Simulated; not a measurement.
**Single-point calculation, with input and output: Ti$_{72}$O$_{144}$ (part 3 of 3)**

Ti$_{72}$O$_{144}$ (P4₂/mnm, 216 atoms in the cell); DFT, HSE06, PAW, plane waves; cutoff 420 eV, 1×1×1 k-mesh, Fermi–Dirac smearing of 0.01 eV. The structure was built on a prototype by a generator.

### Output, continued
```
  atom 152  O     -0.09325643     0.09340477    -0.00006942
  atom 153  O     -0.09308478     0.09307283     0.00004454
  atom 154  O     -0.09307495     0.09306865    -0.00002241
  atom 155  O     -0.09310060     0.09310540     0.00003674
  atom 156  O     -0.09307084     0.09306891    -0.00006041
  atom 157  O     -0.09346444     0.09339530     0.00004300
  atom 158  O     -0.09347113     0.09340735    -0.00003381
  atom 159  O     -0.09344021     0.09337989     0.00002413
  atom 160  O     -0.09345167     0.09338224    -0.00002743
  atom 161  O     -0.09357068     0.09357001     0.00004737
  atom 162  O     -0.09355327     0.09355369    -0.00003662
  atom 163  O     -0.09358386     0.09357174     0.00005018
  atom 164  O     -0.09357413     0.09357756    -0.00006054
  atom 165  O     -0.09338206     0.09325065     0.00003479
  atom 166  O     -0.09337922     0.09324772    -0.00001585
  atom 167  O     -0.09341319     0.09328059     0.00002583
  atom 168  O     -0.09340127     0.09326081    -0.00004325
  atom 169  O     -0.09329950     0.09329432     0.00005394
  atom 170  O     -0.09330163     0.09330079    -0.00003712
  atom 171  O     -0.09328973     0.09330342     0.00004792
  atom 172  O     -0.09329859     0.09330718    -0.00006447
  atom 173  O     -0.09340297     0.09347673     0.00005495
  atom 174  O     -0.09343978     0.09350561    -0.00001095
  atom 175  O     -0.09340778     0.09348637     0.00002952
  atom 176  O     -0.09339501     0.09345966    -0.00007390
  atom 177  O     -0.09324859     0.09316095     0.00003121
  atom 178  O     -0.09323258     0.09312981    -0.00003444
  atom 179  O     -0.09323427     0.09314020     0.00002148
  atom 180  O     -0.09324518     0.09314976    -0.00002716
  atom 181  O      0.09322396    -0.09313040     0.00002850
  atom 182  O      0.09322947    -0.09315101    -0.00000376
  atom 183  O      0.09322685    -0.09314652     0.00002639
  atom 184  O      0.09323616    -0.09314260    -0.00004984
  atom 185  O      0.09339705    -0.09346928     0.00005294
  atom 186  O      0.09339322    -0.09345681    -0.00004594
  atom 187  O      0.09340617    -0.09345895     0.00002453
  atom 188  O      0.09341480    -0.09347343    -0.00002971
  atom 189  O      0.09328453    -0.09328592     0.00004439
  atom 190  O      0.09327797    -0.09329111    -0.00003474
  atom 191  O      0.09330473    -0.09331777     0.00005154
  atom 192  O      0.09328848    -0.09328860    -0.00005999
  atom 193  O      0.09339263    -0.09324644     0.00002704
  atom 194  O      0.09339207    -0.09325250    -0.00003018
  atom 195  O      0.09336707    -0.09322809     0.00002306
  atom 196  O      0.09338321    -0.09324846    -0.00002160
  atom 197  O      0.09356297    -0.09357099     0.00005013
  atom 198  O      0.09355292    -0.09355480    -0.00004251
  atom 199  O      0.09358238    -0.09358407     0.00004914
  atom 200  O      0.09357591    -0.09357555    -0.00006427
  atom 201  O      0.09345203    -0.09338010     0.00006379
  atom 202  O      0.09346936    -0.09340262    -0.00001816
  atom 203  O      0.09350042    -0.09342169     0.00002166
  atom 204  O      0.09346456    -0.09339383    -0.00006536
  atom 205  O      0.09308838    -0.09308993     0.00004624
  atom 206  O      0.09310262    -0.09310338    -0.00002183
  atom 207  O      0.09309049    -0.09308416     0.00003006
  atom 208  O      0.09310716    -0.09309849    -0.00005102
  atom 209  O      0.09325813    -0.09340667     0.00004664
  atom 210  O      0.09328453    -0.09342472    -0.00002697
  atom 211  O      0.09323949    -0.09339918     0.00003377
  atom 212  O      0.09322899    -0.09339032    -0.00005405
  atom 213  O      0.09314345    -0.09322079     0.00007809
  atom 214  O      0.09318072    -0.09324654    -0.00001158
  atom 215  O      0.09317155    -0.09324538     0.00000621
  atom 216  O      0.09313864    -0.09322372    -0.00006702
  max |Σ_I F_I| component: 8.21e-5 eV/Å
--- Band table (eV) ---
  k-point 0: bands = ["-52.8735", "-52.8712", "-52.8712", "-52.8695", "-52.8673", "-52.8673", "-52.8666", "-52.8666", "-52.8656", "-52.8641", ... 870 levels left out ..., "12.0229", "12.0229", "12.0615", "12.0615", "12.0759", "12.0759", "12.0975", "12.1322", "12.1908", "12.2218", "12.2218", "12.2258", "12.2258", "12.2549", "12.2936", "12.3049", "12.3049", "12.3066", "12.3108", "12.3345", "12.3345", "12.3447", "12.3522", "12.3522", "12.3527", "12.4334", "12.4394", "12.4394", "12.4405",
      "12.4463", "12.4463", "12.4687", "12.4784", "12.4784", "12.4928", "12.4957", "12.4957", "12.5168", "12.5168", "12.5270", "12.5284", "12.5284", "12.5290", "12.5290", "12.5336", "12.5336", "12.5406", "12.5463", "12.5540", "12.5775", "12.5870", "12.5870", "12.5884", "12.5912", "12.5912", "12.5995", "12.6073", "12.6223", "12.6223", "12.6893", "12.6918", "12.6918", "12.7439", "12.7439", "12.7480", "12.7663", "12.7751", "12.7751", "12.7898",
      "12.7898", "12.8018", "12.8203", "12.8255", "12.8255", "12.8296", "12.8457", "12.8457", "12.8467", "12.8700", "12.8700", "12.8791", "12.8907", "12.8907", "12.9102", "12.9102", "12.9315", "12.9315", "12.9719", "12.9719", "12.9797", "12.9797", "12.9927", "12.9996", "12.9996", "13.0001", "13.0081", "13.0081", "13.0171", "13.0271", "13.0690", "13.0715", "13.0772", "13.1033", "13.1033", "13.1194", "13.1200", "13.1364", "13.1434", "13.1639",
      "13.1639", "13.1699", "13.1699", "13.1770", "13.1859", "13.1859", "13.1975", "13.1983", "13.1983", "13.2147", "13.2405", "13.2529", "13.2529", "13.2575", "13.2725", "13.2725", "13.2818", "13.2818", "13.2880", "13.2922", "13.3077", "13.3191", "13.3191", "13.3253", "13.3253", "13.3480", "13.3480", "13.3551", "13.3581", "13.3581", "13.3895", "13.3895", "13.4029", "13.4033", "13.4071", "13.4173", "13.4173", "13.4240", "13.4240", "13.4595",
      "13.4602", "13.4602", "13.4638", "13.4675", "13.4675", "13.5019", "13.5019", "13.5261", "13.5261", "13.5440", "13.5717", "13.6293", "13.6293", "13.6688", "13.6688", "13.7007", "13.7007", "13.7018", "13.7018", "13.7482", "13.7820", "13.7820", "13.8060", "13.8061", "13.8190", "13.8190", "13.8235", "13.8235", "13.8238", "13.8723", "13.8886", "13.8886", "13.8906", "13.9083", "13.9083", "13.9220", "13.9220", "13.9268", "13.9517", "13.9517",
      "13.9819", "13.9824", "13.9824", "14.0507", "14.1478", "14.1478", "14.2242", "14.3676", "14.3676", "14.3870", "14.4296"]
--- Löwdin populations: 216 sites ---
  site symbol       q [e]
     0     Ti     10.4495
     1     Ti     10.4495
     2     Ti     10.4495
     3     Ti     10.4495
     4     Ti     10.4495
     5     Ti     10.4495
     6     Ti     10.4495
     7     Ti     10.4495
     8     Ti     10.4495
     9     Ti     10.4495
    10     Ti     10.4495
    11     Ti     10.4495
    12     Ti     10.4495
    13     Ti     10.4495
    14     Ti     10.4495
    15     Ti     10.4495
    16     Ti     10.4495
    17     Ti     10.4495
    18     Ti     10.4495
    19     Ti     10.4495
    20     Ti     10.4495
    21     Ti     10.4495
    22     Ti     10.4495
    23     Ti     10.4495
    24     Ti     10.4495
    25     Ti     10.4495
    26     Ti     10.4495
    27     Ti     10.4495
    28     Ti     10.4495
    29     Ti     10.4495
    30     Ti     10.4495
    31     Ti     10.4495
    32     Ti     10.4495
    33     Ti     10.4495
    34     Ti     10.4495
    35     Ti     10.4495
    36     Ti     10.4494
    37     Ti     10.4494
    38     Ti     10.4494
    39     Ti     10.4494
    40     Ti     10.4494
    41     Ti     10.4494
    42     Ti     10.4494
    43     Ti     10.4494
    44     Ti     10.4494
    45     Ti     10.4494
    46     Ti     10.4494
    47     Ti     10.4494
    48     Ti     10.4494
    49     Ti     10.4494
    50     Ti     10.4494
    51     Ti     10.4494
    52     Ti     10.4494
    53     Ti     10.4494
    54     Ti     10.4494
    55     Ti     10.4494
    56     Ti     10.4494
    57     Ti     10.4494
    58     Ti     10.4494
    59     Ti     10.4494
    60     Ti     10.4494
    61     Ti     10.4494
    62     Ti     10.4494
    63     Ti     10.4494
    64     Ti     10.4494
    65     Ti     10.4494
    66     Ti     10.4494
    67     Ti     10.4494
    68     Ti     10.4494
    69     Ti     10.4494
    70     Ti     10.4494
    71     Ti     10.4494
    72      O      6.7276
    73      O      6.7276
    74      O      6.7276
    75      O      6.7276
    76      O      6.7276
    77      O      6.7276
    78      O      6.7276
    79      O      6.7276
    80      O      6.7276
    81      O      6.7276
    82      O      6.7276
    83      O      6.7276
    84      O      6.7276
    85      O      6.7276
    86      O      6.7276
    87      O      6.7276
    88      O      6.7276
    89      O      6.7276
    90      O      6.7276
    91      O      6.7276
    92      O      6.7276
    93      O      6.7276
    94      O      6.7276
    95      O      6.7276
    96      O      6.7276
    97      O      6.7276
    98      O      6.7276
    99      O      6.7276
   100      O      6.7276
   101      O      6.7276
   102      O      6.7276
   103      O      6.7276
   104      O      6.7276
   105      O      6.7276
   106      O      6.7276
   107      O      6.7276
   108      O      6.7276
   109      O      6.7276
   110      O      6.7275
   111      O      6.7276
   112      O      6.7276
   113      O      6.7276
   114      O      6.7276
   115      O      6.7276
   116      O      6.7276
   117      O      6.7276
   118      O      6.7276
   119      O      6.7276
   120      O      6.7276
   121      O      6.7276
   122      O      6.7276
   123      O      6.7276
   124      O      6.7276
   125      O      6.7276
   126      O      6.7276
   127      O      6.7276
   128      O      6.7276
   129      O      6.7276
   130      O      6.7276
   131      O      6.7276
   132      O      6.7276
   133      O      6.7276
   134      O      6.7276
   135      O      6.7276
   136      O      6.7276
   137      O      6.7276
   138      O      6.7276
   139      O      6.7276
   140      O      6.7276
   141      O      6.7276
   142      O      6.7276
   143      O      6.7276
   144      O      6.7280
   145      O      6.7280
   146      O      6.7280
   147      O      6.7280
   148      O      6.7280
   149      O      6.7280
   150      O      6.7280
   151      O      6.7280
   152      O      6.7280
   153      O      6.7280
   154      O      6.7280
   155      O      6.7280
   156      O      6.7280
   157      O      6.7280
   158      O      6.7280
   159      O      6.7280
   160      O      6.7280
   161      O      6.7280
   162      O      6.7280
   163      O      6.7280
   164      O      6.7280
   165      O      6.7280
   166      O      6.7280
   167      O      6.7280
   168      O      6.7280
   169      O      6.7280
   170      O      6.7280
   171      O      6.7280
   172      O      6.7280
   173      O      6.7280
   174      O      6.7280
   175      O      6.7280
   176      O      6.7280
   177      O      6.7280
   178      O      6.7280
   179      O      6.7280
   180      O      6.7280
   181      O      6.7280
   182      O      6.7280
   183      O      6.7280
   184      O      6.7280
   185      O      6.7280
   186      O      6.7280
   187      O      6.7280
   188      O      6.7280
   189      O      6.7280
   190      O      6.7280
   191      O      6.7280
   192      O      6.7280
   193      O      6.7280
   194      O      6.7280
   195      O      6.7280
   196      O      6.7280
   197      O      6.7280
   198      O      6.7280
   199      O      6.7280
   200      O      6.7280
   201      O      6.7280
   202      O      6.7280
   203      O      6.7280
   204      O      6.7280
   205      O      6.7280
   206      O      6.7280
   207      O      6.7280
   208      O      6.7280
   209      O      6.7280
   210      O      6.7280
   211      O      6.7280
   212      O      6.7280
   213      O      6.7280
   214      O      6.7280
   215      O      6.7280
  spilling = 0.003959 (of n_electrons = 1728.000000)
```

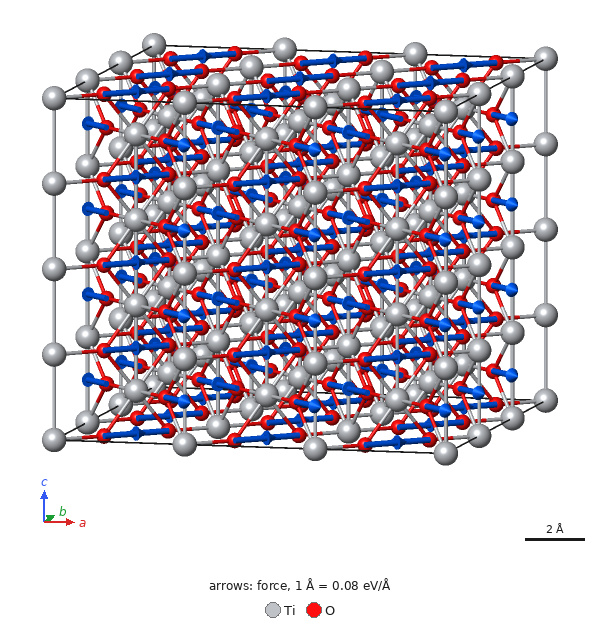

Fig. 1: Forces on the atoms as blue arrows (ball-and-stick view of the cell of the calculation, seen slightly off an axis). The largest act on all 144 O atoms (0.13 eV/Å). Atoms are counted from 1 in the order of the input and aren't labelled in the picture. 

### Key numbers

- outcome: converged
- space group (tolerance 0.01 Å): P4₂/mnm (136)
- electrons treated: 1728
- free energy: −261929.7726 eV
- Fermi energy: 9.997 eV
- largest force (length of the vector): 0.133 eV/Å
- wall time: 9 min (CPU time 45 min)
- peak memory: 13 GiB

### Remarks

The k-point mesh may be coarse for a cell of this size, so the results may not be converged.

Hardware used: one NVIDIA GB300 GPU, with 8 threads of Arm Neoverse V2. The host was shared with other jobs. The program was a development build.
